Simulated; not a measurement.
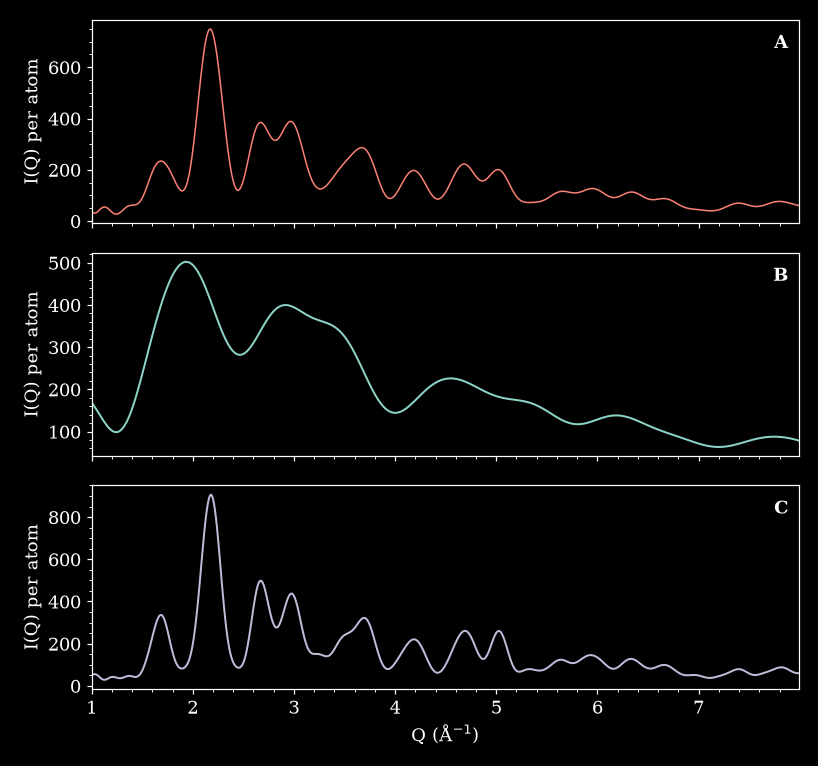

X-ray scattering of spheres cut from the crystal structure of KAlGe (P4/nmm, a = 4.192 Å, b = 4.192 Å, c = 7.752 Å, α = 90.00°, β = 90.00°, γ = 90.00°), calculated atom by atom with the Debye equation (B = 0.5 Å², no relaxation of the surface). It is based on the end point of a relaxation (final pressure about 5 GPa) with the program, DFT, PAW plane waves, pbe; the starting structure was generated, so it need not be a known form of this composition.

The spheres are 10, 28 and 36 Å across. Which curve is which?

Answer. curve A: 28 Å (483 atoms); curve B: 10 Å (25 atoms); curve C: 36 Å (1085 atoms). Peak widths go roughly as 2π/D, so the largest sphere has the sharpest peaks.

Index the main peaks of the largest sphere.

Answer. Q ≈ 1.69 Å⁻¹: 002 + 101; Q ≈ 2.18 Å⁻¹: 110 + 102; Q ≈ 2.67 Å⁻¹: 112; Q ≈ 2.98 Å⁻¹: 200; Q ≈ 3.69 Å⁻¹: 212; Q ≈ 4.19 Å⁻¹: 213 + 220.

Cost: the run behind this (6 atoms in its input) took 70 s on 2 threads of Intel Xeon Platinum 8375C (Ice Lake), with a peak memory of 0.58 GiB. The host was shared, and the program was a development build.
